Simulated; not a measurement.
System: ThP, space group F-43m (No. 216) (cell built by us, not taken from a database).

The given structure:
```cif
data_structure
_symmetry_space_group_name_H-M 'P 1'
_symmetry_Int_Tables_number 1
_cell_length_a 4.5521
_cell_length_b 4.5521
_cell_length_c 4.5521
_cell_angle_alpha 60.000
_cell_angle_beta 60.000
_cell_angle_gamma 60.000
_cell_volume 66.70
loop_
_atom_site_label
_atom_site_type_symbol
_atom_site_fract_x
_atom_site_fract_y
_atom_site_fract_z
_atom_site_occupancy
Th1 Th 0.00000 0.00000 0.00000 1
P1 P 0.25000 0.25000 0.25000 1
```

How it was computed, with an electronic-structure code: plane-wave density functional theory, PAW datasets, Gaussian smearing 0.05 eV: equation of state, the given cell scaled in volume with shape and atoms relaxed at each volume (as far as symmetry leaves them free); third-order Birch-Murnaghan fit. Level: PBE, no spin polarisation.

PAW set soft_2; wave cutoff 420 eV; k mesh 10×10×10.

V(given) is 33.35 Å³/atom.

Predict the energy above the given cell and pressure against V/V(given). The V/V(given) takes the values 0.945, 0.960, 0.980, 1.000, 1.020, 1.040, 1.070, 1.100.

A third-order Birch–Murnaghan fit gives V0 = 33.35 Å³/atom, B0 = 67.9 GPa and B′ = 4.0. The energy above the given cell is 23.36 meV/atom at V/V(given) 0.945 and 60.47 meV/atom at 1.100; the lowest computed point is at V/V(given) 1.000 (0.00 meV/atom). The pressure falls from 4.292 GPa at V/V(given) 0.945 to −5.358 GPa at 1.100, and changes sign near 1.000. The solid is metallic at every point.

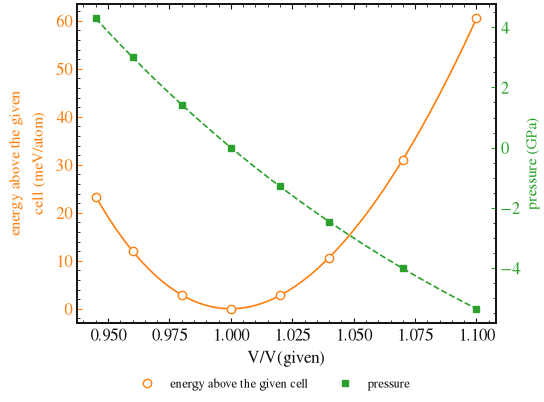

Cost: 8 of the runs behind this (PBE single point; inputs of 2 atoms) took 2.4 to 20 s of wall time each (median 2.9 s), on 2 threads of Arm Neoverse V1. Launch command: `dft run input.yaml --threads 2 --pin off --max-ram 3072MiB --backend cpu --events-out ev --progress --plain --runs-dir out`. The hosts were shared with other jobs. The program was a development build.
